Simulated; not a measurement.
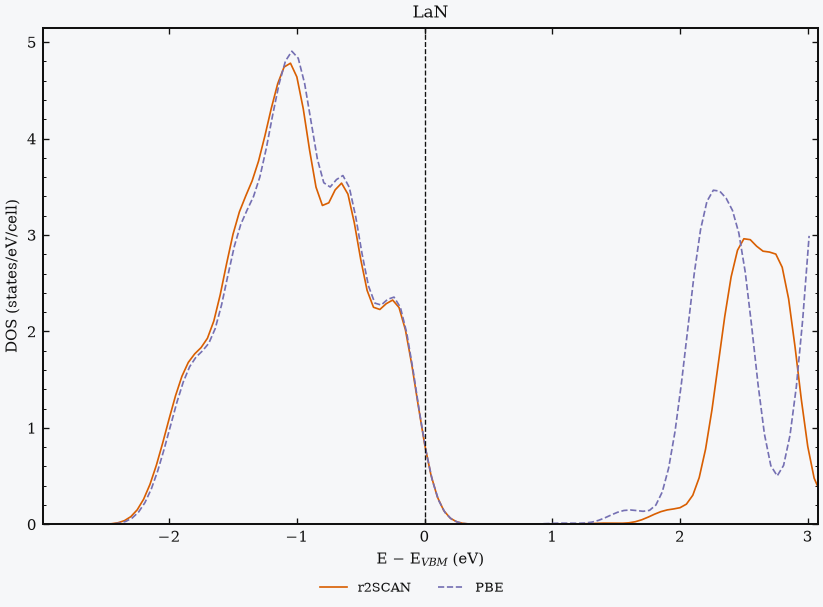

Total densities of states of LaN, space group F-43m (No. 216), 2 atoms in the cell, zincblende type, hydrostatic strain +3.9%, by two methods on the same cell. The curves are built from the levels of the k mesh with Gaussians 0.3 eV wide, which also blur the band edges. Each is counted from its own valence-band top.

What changes from one method to the other?

Answer. r2SCAN gives a gap of 1.41 eV and PBE gives a gap of 1.08 eV.

Settings. r2SCAN: DFT, r2SCAN, plane waves, PAW, no spin polarisation, 8×8×8 k mesh, 500 eV cutoff. PBE: DFT, PBE, plane waves, PAW, no spin polarisation, 8×8×8 k mesh, 420 eV cutoff, Fermi-Dirac smearing of 0.02 eV.

Wall times with 2 atoms in the input: PBE single point, 2.8 s; r2SCAN single point, 6.8 s. They ran on 4 threads (processor not recorded). This isn't a like-for-like benchmark. The program was a development build.
